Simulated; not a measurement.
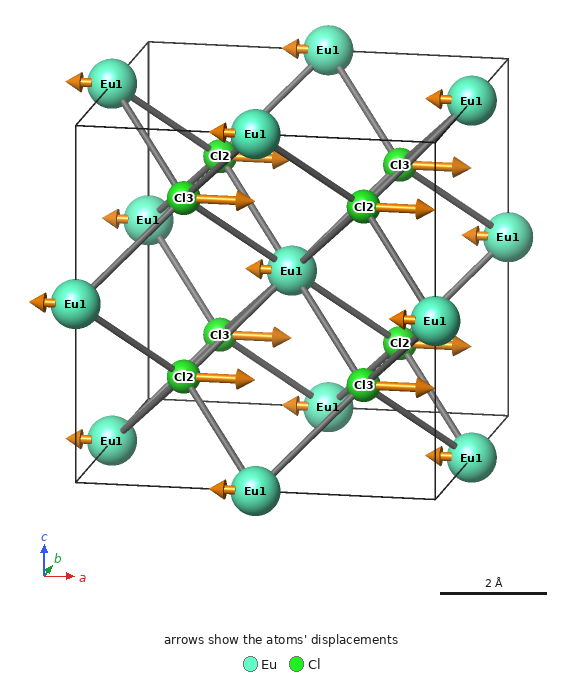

The lowest optical mode of solid EuCl$_{2}$ (a generated structure), space group Fm-3m (No. 225), at the zone centre. The orange arrows give the relative displacements of the atoms. The picture is a ball-and-stick view of the conventional cell (4 times the calculation's cell), seen slightly off an axis. Lengths and directions refer to the drawn axes.

Theory: DFT PBE, scalar-relativistic, plane waves, PAW. (plane-wave cutoff 420 eV; k-point mesh 8 × 8 × 8; occupations gaussian; smearing width 0.02 eV; collinear spin)

Frequencies are those without the non-analytic (LO–TO) term.

**Is the structure stable against all modes at this point?**

Yes: this softest mode has a real frequency, and so have all others here. That speaks for this wave vector alone: the rest of the zone isn't judged here. This is the T₁u mode (triply degenerate; one member of the set is drawn) at 13.5 meV, the lowest optical level, infrared-active by symmetry. The Cl sublattice moves against the Eu sublattice, along a; the kinetic energy is shared as Cl 68 %, Eu 32 %. Its infrared intensity is 9.7 (D/Å)²/amu for the set. The value is the transverse one; the longitudinal partner lies at 186 cm⁻¹.

Limits of the set-up: 4f states are treated without a Hubbard U.

Timing: the PBE phonon run behind this took 11 min on one thread of Arm Neoverse V1, with a peak memory of 1.5 GiB. Command: `dft run input.yaml --threads 1 --pin off --max-ram 2048MiB --backend cpu --events-out ev --progress --plain --runs-dir out`. The host was shared with other jobs. The program was a development build.
